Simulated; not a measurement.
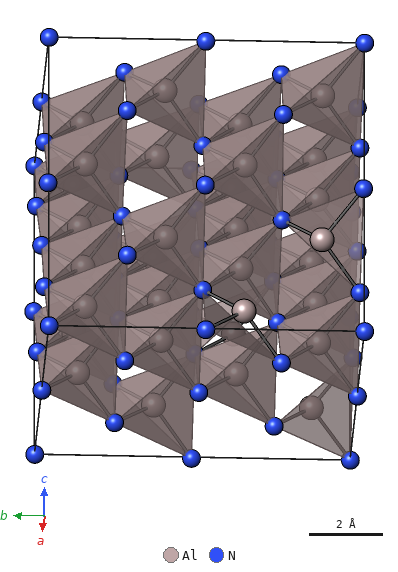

This is the input geometry for a relaxation of a defect cell of composition Al31N31. A polyhedral model of the cell of the calculation (origin shifted), seen from a free direction.

Theory: DFT, PBEsol, PAW, plane waves.

Settings: plane-wave cutoff 420 eV; k-point mesh 1 × 1 × 1; mesh shifted by (0.25, 0.25, 0.25); collinear spin; atoms relaxed in a fixed cell; force threshold 0.03 eV/Å; at most 80 steps.

```xyz
62
Lattice="8.7554 0.0000 0.0000 0.0000 8.7554 0.0000 0.0000 0.0000 8.7554" Properties=species:S:1:pos:R:3 pbc="T T T"
Al    0.0127    0.0042    0.0094
Al    0.0105    0.0020    4.4061
Al    0.0195    4.3845    0.0045
Al    8.7282    4.3371    4.4076
Al    4.3727    0.0034    0.0188
Al    4.3821    0.0394    4.3738
Al    4.3973    4.3746    0.0164
Al    2.2077    2.1702    8.7277
Al    2.1705    2.1414    4.3886
Al    2.1999    6.5851    0.0222
Al    2.1978    6.5720    4.3452
Al    6.5538    2.1924    0.0004
Al    6.5559    2.1970    4.3895
Al    6.5834    6.5875    8.7219
Al    6.5460    6.5442    4.3701
Al    2.2191    0.0044    2.1884
Al    2.2142    8.7413    6.5564
Al    2.1966    4.3472    2.1675
Al    2.1728    4.3649    6.6074
Al    6.5835    8.7518    2.1816
Al    6.5677    0.0105    6.5486
Al    6.5368    4.3270    2.1526
Al    6.5560    4.3911    6.5557
Al    8.7520    2.1694    2.1979
Al    8.7381    2.1675    6.5521
Al    0.0117    6.5960    2.1544
Al    0.0201    6.5590    6.5674
Al    4.3568    2.1582    2.2217
Al    4.3464    2.1855    6.5779
Al    4.4062    6.5384    2.2001
Al    4.3665    6.5631    6.5417
N     1.0862    1.1277    5.4627
N     1.0731    5.4601    1.0984
N     1.0892    5.4636    5.4939
N     5.4687    1.0992    1.1027
N     5.4597    1.1140    5.4543
N     5.4227    5.4988    1.0940
N     5.4874    5.4946    5.4845
N     3.2868    3.2646    1.0732
N     3.2948    3.2628    5.4600
N     3.2776    7.6621    1.0766
N     3.2826    7.6616    5.4691
N     7.6546    3.2882    1.0802
N     7.6504    3.2499    5.4686
N     7.6685    7.6546    1.0566
N     7.6767    7.6821    5.4834
N     3.2967    1.0648    3.2471
N     3.2475    1.0851    7.6365
N     3.2821    5.5030    3.2678
N     3.2702    5.4321    7.6268
N     7.6410    1.1148    3.3290
N     7.6592    1.0886    7.6879
N     7.6423    5.4815    3.2742
N     7.6231    5.5162    7.6887
N     1.1008    3.2951    3.2823
N     1.1016    3.2801    7.6468
N     1.1112    7.6586    3.2660
N     1.1110    7.6271    7.6841
N     5.4551    3.2616    3.2976
N     5.4853    3.2758    7.6951
N     5.4478    7.6401    3.3021
N     5.4668    7.6316    7.6656
```

Q: Predict the outcome.

A: After 5 geometry steps the energy has fallen by 1.841 eV per cell of the calculation. Largest force component: 2 eV/Å at the start, 0.021 eV/Å at the end. The largest move is that of N59, 0.22 Å along [1 −1 −1]. Largest moves by element: N 0.22 Å, Al 0.08 Å. The lattice vectors keep their values. Among the contacts that change: Al19–N40 1.947 → 1.843 Å, Al19–N56 1.845 → 1.939 Å, Al18–N49 1.930 → 1.844 Å, Al9–N40 1.916 → 1.837 Å. Among the angles between lasting bonds that change: N43–Al22–N59 112.0° → 102.4°, Al19–N40–Al29 107.3° → 114.9°, N51–Al13–N59 109.8° → 102.5°. Cost: 68 s on 7 threads of Arm Neoverse-V2, peak memory 1.8 GiB.

History of the run:

| step | E − E(0), meV/atom | largest force component, eV/Å |
| --- | --- | --- |
| 0 | 0.00 | 1.9816 |
| 1 | -21.51 | 1.2616 |
| 2 | -29.39 | 0.1730 |
| 3 | -29.42 | 0.2010 |
| 4 | -29.68 | 0.0381 |
| 5 | -29.70 | 0.0210 |

The end point in the same view:

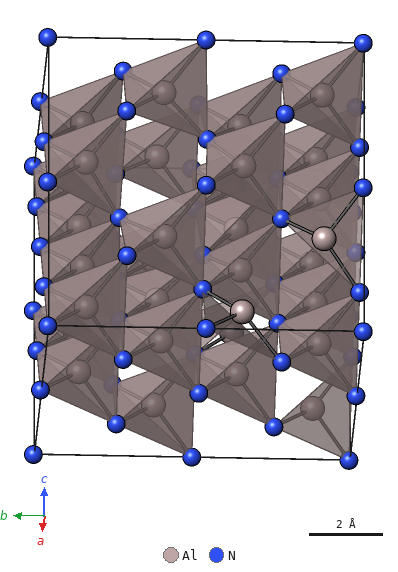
